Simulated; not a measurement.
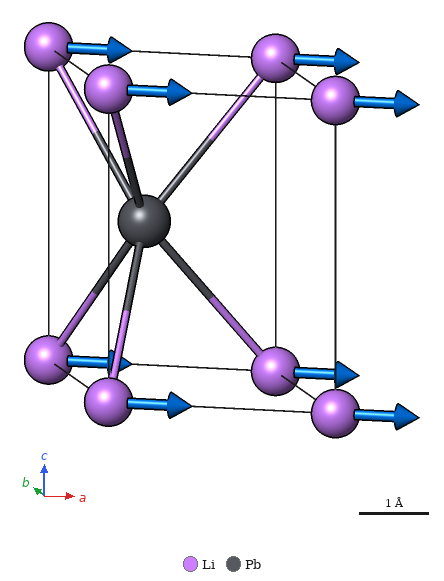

The lowest optical mode of crystalline LiPb (a generated structure), space group P-6m2 (No. 187), at the zone centre. The blue arrows are the displacements of the atoms (eigenvector over the root of the mass), of arbitrary overall length and sign. A ball-and-stick model of the cell of the calculation, seen slightly off an axis.

Level of theory: DFT PBE, scalar-relativistic, plane waves, PAW. (plane-wave cutoff 420 eV; k-point mesh 18 × 18 × 12; occupations fermi dirac; smearing width 0.15 eV; no spin polarisation)

The frequencies depend somewhat on the k-mesh and the smearing.

Question: Is this crystal at a minimum with respect to the drawn distortion?

Answer: Yes: this softest mode has a real frequency, and so have all others here. That speaks for this wave vector alone: the rest of the zone isn't judged here. This is the E′ mode (doubly degenerate; one member of the set is drawn) at 4.89 THz, the lowest optical level, infrared- and Raman-active by symmetry. The Pb atoms hardly move; the Li sublattice moves as a whole against them, along a; the kinetic energy is shared as Li 97 %, Pb 3 %. In this calculation the crystal has no gap, so free carriers would screen its infrared response.

Timing: the PBE phonon run behind this took 3 min on one thread of Arm Neoverse V1, with a peak memory of 1.3 GiB. Command: `dft run input.yaml --threads 1 --pin off --max-ram 2048MiB --backend cpu --events-out ev --progress --plain --runs-dir out`. The host was shared, so the time is rough. The program was a development build.
